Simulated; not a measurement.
Run report: Zn₃CdTe₄, band-structure calculation (part 1 of 2)

System: Zn₃CdTe₄ (8 atoms in the cell).
Method: DFT PBE, spin-orbit coupling, plane waves, PAW.

The structure was made by a generator, so it may or may not be a known phase.

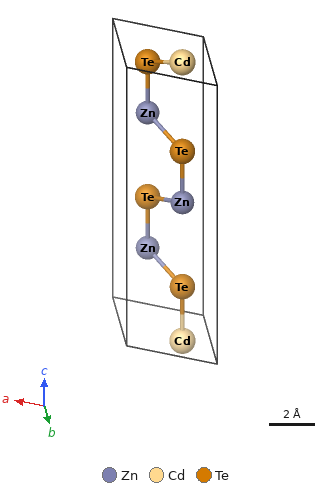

Fig. 1: The structure (ball-and-stick view of the cell of the calculation, seen at an oblique angle). An atom can appear more than once, as a periodic image.

## Key numbers

- outcome: converged
- space group (tolerance 0.01 Å): P3m1 (156)
- electrons treated: 120
- free energy: −46148.6693 eV
- Fermi energy: 7.206 eV
- gap on the k-point mesh: 0.50 eV
- gap on the band path: 0.50 eV
- net moment of the cell: 0.00 μB
- integrated absolute moment: 0.00 μB
- pressure: 0.04 GPa
- largest force (length of the vector): 0.004 eV/Å
- hardware: 4 threads of Intel Xeon (Granite Rapids), 176 GiB of memory available, shared host
- wall time: 2.3 min (CPU time 9.1 min)
- peak memory: 4.6 GiB

## The input
```yaml
crystal:
  lattice:
    - [4.431882805, 0.0, 0.0]
    - [-2.2159414025, 3.8381230957, 0.0]
    - [0.0, 0.0, 14.6492271]
  atoms:
    - { symbol: Zn, position: [0.3333333333, 0.6666666667, 0.500173] }
    - { symbol: Zn, position: [0.6666666667, 0.3333333333, 0.257211] }
    - { symbol: Zn, position: [0.6666666667, 0.3333333333, 0.742475] }
    - { symbol: Cd, position: [0.3333333333, 0.6666666667, 0.003449] }
    - { symbol: Te, position: [0.3333333333, 0.6666666667, 0.197814] }
    - { symbol: Te, position: [0.3333333333, 0.6666666667, 0.683356] }
    - { symbol: Te, position: [0.6666666667, 0.3333333333, 0.440449] }
    - { symbol: Te, position: [0.6666666667, 0.3333333333, 0.925073] }
basis:
  ecutwfc: 420
kpoints:
  mp_grid: { grid: [6, 6, 2] }
  band_path:
    path:
      - [[0.0, 0.0, 0.0], [0.5, 0.0, 0.0], [0.33333333, 0.33333333, 0.0], [0.0, 0.0, 0.0], [0.0, 0.0, 0.5], [0.5, 0.0, 0.5], [0.33333333, 0.33333333, 0.5], [0.0, 0.0, 0.5]]
      - [[0.5, 0.0, 0.5], [0.5, 0.0, 0.0]]
      - [[0.33333333, 0.33333333, 0.5], [0.33333333, 0.33333333, 0.0]]
    npoints: 10
hamiltonian:
  xc: pbe
scf:
  occupations: { method: gaussian, width: 0.02 }
output:
  forces: true
  stress: true
  eigenvalues: true
  populations: true
  dos: { projected: true, de: 0.02 }
  bader: false
  write_density: true
  write_potential: true
  elf: true
  volumetric_format: npy
magnetization:
  noncollinear: true
  spin_orbit: true
```

Command:
```bash
dft run input.yaml --threads 4 --pin off --max-ram 8192MiB --backend cpu --events-out ev --progress --plain --runs-dir out
```

## The program's output
```
Engine: dft, x86_64-unknown-linux-gnu
Pseudopotentials: kind: paw_fr
Pseudopotential: Zn, paw_fr, valence charge 12, recommended cutoff 420 eV (normal), Zn.paw#standard-fr
Pseudopotential: Cd, paw_fr, valence charge 20, recommended cutoff 420 eV (normal), Cd.paw#standard-fr
Pseudopotential: Te, paw_fr, valence charge 16, recommended cutoff 420 eV (normal), Te.paw#standard-fr
Functional definition: PBE
  parameter kappa = 0.804
  parameter beta = 0.06672455060314922
  exchange = pbe_x(kappa = kappa, mu = beta*pi^2/3)
  correlation = pbe_c(beta = beta)
non-collinear run that drives no moment, with spin-orbit: no starting moment large enough to seed its density (crystal.atoms[].spin), no starting occupations that ask for one, no magnetisation constraint and no magnetic field, so the semilocal B_xc is pinned to zero
Crystal: 8 atoms, lattice volume = 249.185 Å³
Basis set: ecut = 420 eV, 4915 PW (Γ), exchange–correlation on 60×60×200 points (8 copies of the dense FFT grid, shifted against one another)
Bands: 144, of which v1, the nominal top of the filled ones, is band 120 counted from 1 (119 counted from 0)
Symmetry: 6 space group operations + 6 with time reversal
Magnetic group: BNS 156.50 (UNI 1280), of the structure as read, at distance tolerance 6.3e-5 Å
k-points: 14 of 72 (time reversal used)
Projection manifold: j_resolved (fully-relativistic pseudo-atomic orbitals)
Non-local potential: Zn, projectors of the file, l = 0: 2, l = 1: 4, l = 2: 6, l = 3: 2
Non-local potential: Cd, projectors of the file, l = 0: 3, l = 1: 4, l = 2: 4, l = 3: 2
Non-local potential: Te, projectors of the file, l = 0: 2, l = 1: 4, l = 2: 4, l = 3: 4
PAW form: soft (Blöchl's): semilocal exchange-correlation on the pseudo side does not see the compensation charge
PAW one-centre angular grid: Zn, 590 points (default); XC on 64 Gauss nodes
PAW one-centre angular grid: Cd, 590 points (default); XC on 64 Gauss nodes
PAW one-centre angular grid: Te, 590 points (default); XC on 64 Gauss nodes
Initial density: superposition of atomic densities (chi_scale 0.1, normalization cell, long waves kept (reshape's long-wave potential 0.26 eV rms))
Initial wavefunctions: pseudopotential atomic-orbital guess
Functional: x = pbe(κ = 0.804, μ = 0.2195149727645171), c = pbe(β = 0.06672455060314922)
SCF iter   1: F=—  HF=-46148.935016 eV  |F-HF|=—  |Δ(HF+E_count)|=         —  Δρ=2.56e-2  dr2=1.42e0  dr2_m=0.00e0 (ungated)  ethr=3.10e-3  |M|=0.00e0 ∫|m|=0.00e0 μB  |m|>n=0.0e0 m-floor=0.0e0 τ_xc=0.0e0  β_m=0.30  ⟨swp⟩=9.1  Hψ=10679  notcnv=0  defer=31
preconditioner: auto → Resta (q_TF=auto, 2.415 Å⁻¹)  ε∞=4.7  [insulator: Δε(μ)=0.490 eV  Ē_g=10.399 eV  σ=0.020 eV  W_gap=1.00  n_scr=64 (ndim 8)  ℏωp=20.0 eV  f_vac=0.095  D(μ)=0.00/eV (n_scr^D=0)  ε∞_Penn≈4.7]
spin=Noncollinear: Resta preconditioning applied to the charge; magnetization (m_x, m_y, m_z) channels mix plain (no charge-response kernel on spin).
SCF iter   2: F=—  HF=-46148.750785 eV  |F-HF|=—  |Δ(HF+E_count)|=   1.84e-1  Δρ=1.66e-2  dr2=6.09e-1  dr2_m=0.00e0 (ungated)  ethr=1.18e-3  |M|=0.00e0 ∫|m|=0.00e0 μB  |m|>n=0.0e0 m-floor=0.0e0 τ_xc=0.0e0  β_m=0.55  ⟨swp⟩=2.0  Hψ=2423  notcnv=0  defer=226
SCF iter   3: F=—  HF=-46148.672915 eV  |F-HF|=—  |Δ(HF+E_count)|=   7.79e-2  Δρ=5.79e-3  dr2=6.19e-2  dr2_m=0.00e0 (ungated)  ethr=5.07e-4  |M|=0.00e0 ∫|m|=0.00e0 μB  |m|>n=0.0e0 m-floor=0.0e0 τ_xc=0.0e0  β_m=0.58  ⟨swp⟩=3.0  Hψ=2997  notcnv=0  defer=229
SCF iter   4: F=—  HF=-46148.667126 eV  |F-HF|=—  |Δ(HF+E_count)|=   5.79e-3  Δρ=2.30e-3  dr2=1.37e-2  dr2_m=0.00e0 (ungated)  ethr=5.16e-5  |M|=0.00e0 ∫|m|=0.00e0 μB  |m|>n=0.0e0 m-floor=0.0e0 τ_xc=0.0e0  β_m=0.58  ⟨swp⟩=2.0  Hψ=3186  notcnv=0  defer=230
SCF iter   5: F=—  HF=-46148.667226 eV  |F-HF|=—  |Δ(HF+E_count)|=   9.95e-5  Δρ=6.43e-4  dr2=1.58e-3  dr2_m=0.00e0 (ungated)  ethr=1.14e-5  |M|=0.00e0 ∫|m|=0.00e0 μB  |m|>n=0.0e0 m-floor=0.0e0 τ_xc=0.0e0  β_m=0.75  ⟨swp⟩=2.1  Hψ=2668  notcnv=0  defer=230
SCF iter   6: F=—  HF=-46148.668648 eV  |F-HF|=—  |Δ(HF+E_count)|=   1.42e-3  Δρ=2.61e-4  dr2=3.32e-4  dr2_m=0.00e0 (ungated)  ethr=1.32e-6  |M|=0.00e0 ∫|m|=0.00e0 μB  |m|>n=0.0e0 m-floor=0.0e0 τ_xc=0.0e0  β_m=0.87  ⟨swp⟩=2.1  Hψ=2833  notcnv=0  defer=230
SCF iter   7: F=—  HF=-46148.669152 eV  |F-HF|=—  |Δ(HF+E_count)|=   5.04e-4  Δρ=1.27e-4  dr2=4.73e-5  dr2_m=0.00e0 (ungated)  ethr=2.77e-7  |M|=0.00e0 ∫|m|=0.00e0 μB  |m|>n=0.0e0 m-floor=0.0e0 τ_xc=0.0e0  β_m=0.93  ⟨swp⟩=2.0  Hψ=2817  notcnv=0  defer=230
SCF iter   8: F=—  HF=-46148.669274 eV  |F-HF|=—  |Δ(HF+E_count)|=   1.22e-4  Δρ=1.45e-4  dr2=3.12e-5  dr2_m=0.00e0 (ungated)  ethr=3.94e-8  |M|=0.00e0 ∫|m|=0.00e0 μB  |m|>n=0.0e0 m-floor=0.0e0 τ_xc=0.0e0  β_m=0.69  ⟨swp⟩=2.0  Hψ=2806  notcnv=0  defer=230
SCF iter   9: F=—  HF=-46148.669259 eV  |F-HF|=—  |Δ(HF+E_count)|=   1.48e-5  Δρ=2.25e-5  dr2=1.04e-6  dr2_m=0.00e0 (ungated)  ethr=2.60e-8  |M|=0.00e0 ∫|m|=0.00e0 μB  |m|>n=0.0e0 m-floor=0.0e0 τ_xc=0.0e0  β_m=0.83  ⟨swp⟩=2.0  Hψ=2560  notcnv=0  defer=230
SCF iter  10: F=—  HF=-46148.669263 eV  |F-HF|=—  |Δ(HF+E_count)|=   3.60e-6  Δρ=9.85e-6  dr2=2.80e-7  dr2_m=0.00e0 (ungated)  ethr=8.69e-10  |M|=0.00e0 ∫|m|=0.00e0 μB  |m|>n=0.0e0 m-floor=0.0e0 τ_xc=0.0e0  β_m=0.92  ⟨swp⟩=2.0  Hψ=2790  notcnv=0  defer=230
SCF iter  11: F=-46148.669264 eV  HF=-46148.669264 eV  |F-HF|=1.42e-8  |Δ(HF+E_count)|=   7.16e-7  Δρ=3.02e-6  dr2=3.94e-8  dr2_m=0.00e0 (ungated)  ethr=8.33e-11  |M|=0.00e0 ∫|m|=0.00e0 μB  |m|>n=0.0e0 m-floor=0.0e0 τ_xc=0.0e0  ⟨swp⟩=16.7  Hψ=16077  notcnv=0
SCF 1 converged in 11 iterations: F = -46148.669264 eV  dr2 = 3.94e-8
  greatest PAW one-centre occupation: 1.000 electrons in one spin orbital (limit 2), on the Cd atom at site 3 (counted from 0), in its partial waves of l = 0
```

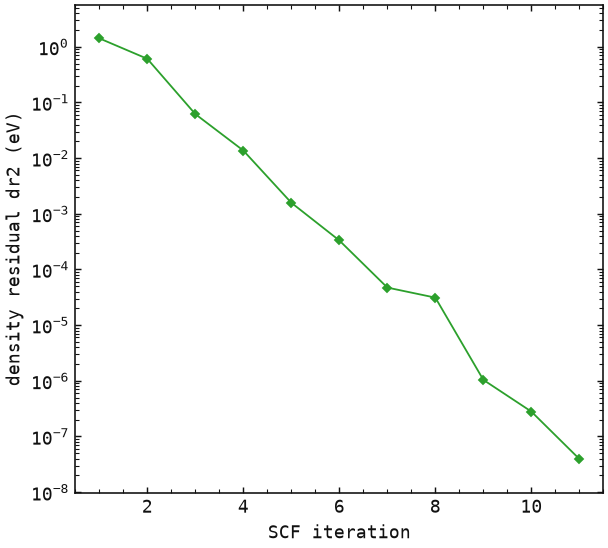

Fig. 2: Convergence of the self-consistent field: density residual dr2 against the SCF iteration. The residual falls at every step.

```
NSCF: frozen V_eff on 93 k-points
SCF converged after 11 iterations
Magnetization: |M| = 0.0000 μB,  M = (+0.0000, +0.0000, +0.0000) μB
Absolute magnetization: 0.0000 μB (∫|m|)
  site 0: m = (+0.0000, +0.0000, +0.0000) μB, |m| = 0.0000 μB  (R = 1.11 Å)
  site 1: m = (+0.0000, +0.0000, +0.0000) μB, |m| = 0.0000 μB  (R = 1.11 Å)
  site 2: m = (+0.0000, +0.0000, +0.0000) μB, |m| = 0.0000 μB  (R = 1.10 Å)
  site 3: m = (+0.0000, +0.0000, +0.0000) μB, |m| = 0.0000 μB  (R = 1.16 Å)
  site 4: m = (+0.0000, +0.0000, +0.0000) μB, |m| = 0.0000 μB  (R = 1.11 Å)
  site 5: m = (+0.0000, +0.0000, +0.0000) μB, |m| = 0.0000 μB  (R = 1.11 Å)
  site 6: m = (+0.0000, +0.0000, +0.0000) μB, |m| = 0.0000 μB  (R = 1.11 Å)
  site 7: m = (+0.0000, +0.0000, +0.0000) μB, |m| = 0.0000 μB  (R = 1.10 Å)
Free energy (F): -46148.669264 eV
Harris-Foulkes:  -46148.669264 eV  (|F-HF|=1.42e-8)
Internal energy: -46148.669264 eV  (E = F + TS)
E sigma→0 (E₀):  -46148.669264 eV
Fermi energy:    7.206425 eV
--- Per-component energies (eV) ---
  E_band       = -1657.025366
  E_kinetic    = 1618.532465
  E_local      = -15867.814936  (includes V_loc(G=0)·N_el)
  E_nonlocal   = 635.291056
  E_hartree    = 8001.642024
  E_xc         = -1083.483787
  E_vxc        = -791.070755  (∫ρ·V_xc dr)
  E_paw        = -28232.888768  (= ΣΔE_a)
  E_vpaw       = -3255.250863  (= ΣTr[D̂ρ^β])
  E_aug_tail   = -0.001872  (compensation charges beyond the density's cutoff)
  E_ewald      = -11219.945446
  E_smearing   = -0.000000  (= −TS)
  E_closure    = -0.000000  (closes the sum)
  Σ components = -46148.669264   (vs F -46148.669264, Δ=0.00e0)
--- Forces (eV/Å), atoms counted from 1 ---
  atom   1  Zn     0.00000000    -0.00000000    -0.00308006
  atom   2  Zn     0.00000000     0.00000000    -0.00236552
  atom   3  Zn     0.00000000     0.00000000    -0.00148712
  atom   4  Cd     0.00000000    -0.00000000     0.00276042
  atom   5  Te     0.00000000    -0.00000000    -0.00066150
  atom   6  Te     0.00000000    -0.00000000     0.00107650
  atom   7  Te     0.00000000     0.00000000     0.00371915
  atom   8  Te     0.00000000     0.00000000     0.00002252
  max |Σ_I F_I| component: 1.56e-5 eV/Å
--- Stress (GPa, compression-positive) ---
        0.042271       0.000000       0.000000
        0.000000       0.042271       0.000000
        0.000000       0.000000       0.049644
  P = ⅓ Tr σ = 0.0447 GPa (0.447 kbar)
--- Band table (eV; the first three rows and the last of 14) ---
  k-point 0: bands = ["-95.4514", "-95.4514", "-60.5631", "-60.5631", "-54.7430", "-54.7430", "-54.7422", "-54.7422", "-30.4282", "-30.4282", "-30.4251", "-30.4251", "-30.4056", "-30.4056", "-30.4051", "-30.4051", "-30.4049", "-30.4049", "-30.4046", "-30.4046", "-30.1706", "-30.1706", "-30.1482", "-30.1482", "-28.9658", "-28.9658", "-28.9611", "-28.9611", "-28.9599", "-28.9599", "-28.9439", "-28.9439", "-28.9436", "-28.9436", "-28.9398", "-28.9398", "-28.9396", "-28.9396", "-28.9392", "-28.9392", "-28.9387", "-28.9387", "-28.7097", "-28.7097", "-28.6975", "-28.6975", "-28.6794", "-28.6794", "-4.8294", "-4.8294", "-4.5523", "-4.5523", "-4.3851", "-4.3851", "-4.0916", "-4.0916", "-1.9235", "-1.9235", "-1.8469", "-1.8469", "-1.3089", "-1.3089", "-1.1686", "-1.1686", "-1.1535", "-1.1535", "-0.3445", "-0.3445", "-0.3316", "-0.3316", "-0.3212", "-0.3212", "-0.3190", "-0.3190", "-0.2890", "-0.2890", "-0.2010", "-0.2010", "-0.0680", "-0.0680", "-0.0484", "-0.0484", "-0.0100", "-0.0100", "0.0764", "0.0764", "0.0810", "0.0810", "0.0828", "0.0828", "0.0989", "0.0989", "0.1213", "0.1213", "0.1893", "0.1893", "1.7891", "1.7891", "3.5161", "3.5161", "3.6180", "3.6180", "5.4155", "5.4155", "5.7442", "5.7442", "5.8404", "5.8404", "5.9227", "5.9227", "6.1102", "6.1102", "6.2684", "6.2684", "6.4940", "6.4940", "6.7839", "6.7839", "6.9576", "6.9576", "7.4553", "7.4553", "8.0240", "8.0240", "8.4134", "8.4134", "9.0380", "9.0380", "10.8525", "10.8525", "10.9484", "10.9484", "11.1678", "11.1678", "11.3217", "11.3217", "11.4093", "11.4093", "11.5814", "11.5814", "11.7183", "11.7183", "11.8509", "11.8509"]
```
